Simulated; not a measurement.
# BN: a changed input and its effect

System: BN (2 atoms in the cell).
Method of the first run: DFT, PBE, plane waves, PAW, no spin polarisation.

The structure was built on a prototype by a generator. The geometry comes from this level: r2SCAN (a point of a series of strains). Text and figures count atoms from 1; the logs count them from 0 in places.

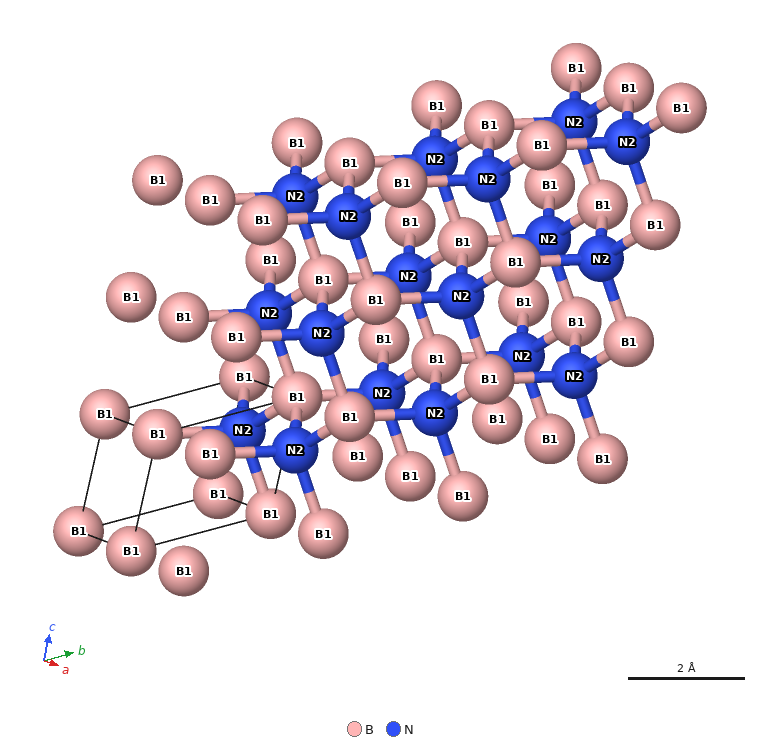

The structure as given in the input (ball-and-stick view of the reduced cell, repeated 2 × 3 × 3, seen slightly off an axis; atoms are numbered from 1 in the order of the input).

The input, the first run:
```yaml
crystal:
  lattice:
    - [0.0219286293, 1.8048254535, 1.8048254535]
    - [1.8048254535, 0.0219286293, 1.8048254535]
    - [1.8267540828, 1.8267540828, 0.0]
  atoms:
    - { symbol: B, position: [0.0001103318, 0.0001103318, -0.0001103318] }
    - { symbol: "N", position: [0.2498896682, 0.2498896682, 0.2501103318] }
kpoints:
  mp_grid: { grid: [12, 12, 12] }
  band_path:
    path:
      - [0.0, 0.0, 0.0]
      - [-0.5, -0.5, 0.0]
      - [-0.375, -0.375, 0.25]
      - [-0.375, 0.0, 0.375]
      - [0.0, 0.0, 0.5]
      - [-0.5, -0.25, 0.25]
    npoints: 1
hamiltonian:
  xc: pbe
scf:
  occupations: { method: fermi_dirac, width: 0.02 }
  n_extra_bands: 4
output:
  forces: true
  stress: true
  eigenvalues: true
```

Hardware: 4 threads of an Arm (aarch64) CPU, shared host.

Output, shortened to warnings, some set-up lines, iterations and results (the first run):
```
Basis set: ecut = 420 eV, 247 PW (Γ), exchange–correlation on 36×36×36 points (8 copies of the dense FFT grid, shifted against one another)
Symmetry: 4 space group operations
k-points: 280 of 1728 (time reversal used)
Initial density: superposition of atomic densities (neutral atoms: chi_scale 0, normalization atom), corrected by the library's trained network
[...]
SCF iter   1: F=—  HF=-542.263547 eV  |F-HF|=—  |Δ(HF+E_count)|=         —  Δρ=1.61e-3  dr2=1.34e-4  ethr=1.77e-3  ⟨swp⟩=4.9  Hψ=14579  notcnv=0
SCF iter   2: F=—  HF=-542.263704 eV  |F-HF|=—  |Δ(HF+E_count)|=   1.57e-4  Δρ=8.49e-4  dr2=2.33e-5  ethr=1.68e-6  ⟨swp⟩=2.0  Hψ=5601  notcnv=0
SCF iter   3: F=—  HF=-542.263761 eV  |F-HF|=—  |Δ(HF+E_count)|=   5.70e-5  Δρ=3.30e-4  dr2=5.56e-6  ethr=2.91e-7  ⟨swp⟩=2.6  Hψ=3465  notcnv=0
SCF iter   4: F=-542.263772 eV  HF=-542.263772 eV  |F-HF|=2.33e-8  |Δ(HF+E_count)|=   1.08e-5  Δρ=2.49e-5  dr2=2.09e-8  ethr=6.95e-8  ⟨swp⟩=2.2  Hψ=3250  notcnv=0
SCF iter   5: F=-542.263772 eV  HF=-542.263772 eV  |F-HF|=5.07e-9  |Δ(HF+E_count)|=   2.32e-8  Δρ=8.09e-6  dr2=2.08e-9  ethr=2.61e-10  ⟨swp⟩=2.4  Hψ=3128  notcnv=0
SCF iter   6: F=-542.263772 eV  HF=-542.263772 eV  |F-HF|=1.84e-11  |Δ(HF+E_count)|=   5.66e-9  Δρ=4.01e-7  dr2=8.59e-12  ethr=2.60e-11  ⟨swp⟩=1.3  Hψ=6753  notcnv=0
SCF 1 converged in 6 iterations: F = -542.263772 eV  dr2 = 8.59e-12
NSCF: frozen V_eff on 6 k-points
SCF converged after 6 iterations
Free energy (F): -542.263772 eV
Harris-Foulkes:  -542.263772 eV  (|F-HF|=1.84e-11)
Internal energy: -542.263772 eV  (E = F + TS)
E sigma→0 (E₀):  -542.263772 eV
Fermi energy:    13.500988 eV
--- Per-component energies (eV) ---
  E_band       = 26.853918
  E_kinetic    = 185.906859
  E_local      = -174.923306  (includes V_loc(G=0)·N_el)
  E_nonlocal   = 56.630911
  E_hartree    = 49.018984
  E_xc         = -93.516833
  E_vxc        = -116.322460  (∫ρ·V_xc dr)
  E_paw        = -206.481824  (= ΣΔE_a)
  E_vpaw       = -22.476151  (= ΣTr[D̂ρ^β])
  E_aug_tail   = 0.000102  (compensation charges beyond the density's cutoff)
  E_ewald      = -358.898666
  E_smearing   = -0.000000  (= −TS)
  E_closure    = 0.000000  (closes the sum)
  Σ components = -542.263772   (vs F -542.263772, Δ=0.00e0)
--- Forces (eV/Å), atoms counted from 1 ---
  atom   1  B     -0.00000000    -0.00000000     0.02764752
  atom   2  N      0.00000000     0.00000000    -0.02764877
  max |Σ_I F_I| component: 1.25e-6 eV/Å
--- Stress (GPa, compression-positive) ---
        5.097691     -11.093921      -0.000000
      -11.093921       5.097691      -0.000000
       -0.000000       0.000000       4.807334
  P = ⅓ Tr σ = 5.0009 GPa (50.009 kbar)
```

The input of the second run differs as follows (lines with − go, lines with + come):
```diff
-  xc: pbe
+  xc: r2scan
-  occupations: { method: fermi_dirac, width: 0.02 }
+  occupations: { method: fixed }
```

What does this change do to the results?

The total energies belong to different methods, so their difference says nothing on which is more stable or more accurate. The gap on the mesh goes from 4.38 to 4.91 eV. The pressure goes from 5.00 to 0.30 GPa. The largest force goes from 0.028 to 0.000 eV/Å. The functional changes from PBE to r2SCAN. The number of SCF iterations is the same. The default cutoff goes from 420 to 500 eV with the change. The plane waves at Γ go from 247 to 295.

Output, shortened to warnings, some set-up lines, iterations and results (the second run):
```
Basis set: ecut = 500 eV, 295 PW (Γ), exchange–correlation on 80×80×80 points (64 copies of the dense FFT grid, shifted against one another)
Symmetry: 4 space group operations
k-points: 280 of 1728 (time reversal used)
Initial density: superposition of atomic densities (neutral atoms: chi_scale 0, normalization atom), corrected by the library's trained network
[...]
SCF iter   1: F=—  HF=-543.904084 eV  |F-HF|=—  |Δ(HF+E_count)|=         —  Δρ=1.17e-2  dr2=1.22e-2  dr2_τ=3.29e-1  ethr=1.77e-3  ⟨swp⟩=4.0  Hψ=12883  notcnv=0  defer=431
SCF iter   2: F=—  HF=-543.996219 eV  |F-HF|=—  |Δ(HF+E_count)|=   9.21e-2  Δρ=6.54e-3  dr2=1.85e-3  dr2_τ=2.28e-4  ethr=1.53e-4  ⟨swp⟩=2.0  Hψ=6173  notcnv=0  defer=547
SCF iter   3: F=—  HF=-543.996467 eV  |F-HF|=—  |Δ(HF+E_count)|=   2.48e-4  Δρ=1.58e-3  dr2=1.08e-4  dr2_τ=2.90e-5  ethr=2.32e-5  ⟨swp⟩=3.0  Hψ=3497  notcnv=0  defer=559
SCF iter   4: F=—  HF=-543.996481 eV  |F-HF|=—  |Δ(HF+E_count)|=   1.45e-5  Δρ=1.61e-4  dr2=1.59e-6  dr2_τ=1.74e-7  ethr=1.36e-6  ⟨swp⟩=2.5  Hψ=3548  notcnv=0  defer=559
SCF iter   5: F=—  HF=-543.996482 eV  |F-HF|=—  |Δ(HF+E_count)|=   4.84e-7  Δρ=6.24e-5  dr2=3.73e-7  dr2_τ=1.71e-8  ethr=1.98e-8  ⟨swp⟩=2.6  Hψ=3365  notcnv=0
SCF iter   6: F=-543.996482 eV  HF=-543.996482 eV  |F-HF|=2.75e-9  |Δ(HF+E_count)|=   4.31e-9  Δρ=1.10e-5  dr2=1.03e-8  dr2_τ=2.32e-10  ethr=1.25e-9  ⟨swp⟩=5.7  Hψ=11525  …
SCF 1 converged in 6 iterations: F = -543.996482 eV  dr2 = 1.03e-8
NSCF: frozen V_eff on 6 k-points
SCF converged after 6 iterations
Free energy (F): -543.996482 eV
Harris-Foulkes:  -543.996482 eV  (|F-HF|=2.75e-9)
Internal energy: -543.996482 eV  (E = F + TS)
E sigma→0 (E₀):  -543.996482 eV
Fermi energy:    11.141789 eV
--- Per-component energies (eV) ---
  E_band       = 22.346106
  E_kinetic    = 186.195612
  E_local      = -174.832891  (includes V_loc(G=0)·N_el)
  E_nonlocal   = 55.896055
  E_hartree    = 49.547815
  E_xc         = -92.370998
  E_vxc        = -127.847669  (∫ρ·V_xc dr)
  E_paw        = -209.485423  (= ΣΔE_a)
  E_vpaw       = -23.160602  (= ΣTr[D̂ρ^β])
  E_aug_tail   = 0.000020  (compensation charges beyond the density's cutoff)
  E_vtau       = 7.001103  (kinetic-family band-sum trace: ∫τ·v_τ [+ j·A + Jᵃ·Aᵃ] dr)
  E_ewald      = -358.898666
  E_core_change = -0.048007  (= ΣΔE_core)
  E_smearing   = -0.000000  (= −TS)
  E_closure    = 0.000000  (closes the sum)
  Σ components = -543.996482   (vs F -543.996482, Δ=0.00e0)
--- Forces (eV/Å), atoms counted from 1 ---
  atom   1  B     -0.00000000    -0.00000000     0.00005747
  atom   2  N      0.00000000     0.00000000    -0.00005605
  max |Σ_I F_I| component: 1.42e-6 eV/Å
--- Stress (GPa, compression-positive) ---
        0.401009     -11.368113      -0.000000
      -11.368113       0.401009      -0.000000
       -0.000000      -0.000000       0.085576
  P = ⅓ Tr σ = 0.2959 GPa (2.959 kbar)
```

The two runs side by side:

| quantity | the first run | the second run |
| --- | --- | --- |
| outcome | converged | converged |
| free energy per atom (eV) | −271.1319 | −271.9982 |
| gap on the mesh (eV) | 4.38 | 4.91 |
| pressure (GPa) | 5.00 | 0.30 |
| largest force (eV/Å) | 0.028 | 0.000 |
| SCF iterations | 6 | 6 |
| irreducible k-points | 280 | 280 |
| plane waves at Γ | 247 | 295 |
| wall time (shared host) | 1.8 s | 3 s |

For the first run: The cell is under a pressure of 5.0 GPa at this level, so it is not at its volume of zero pressure.
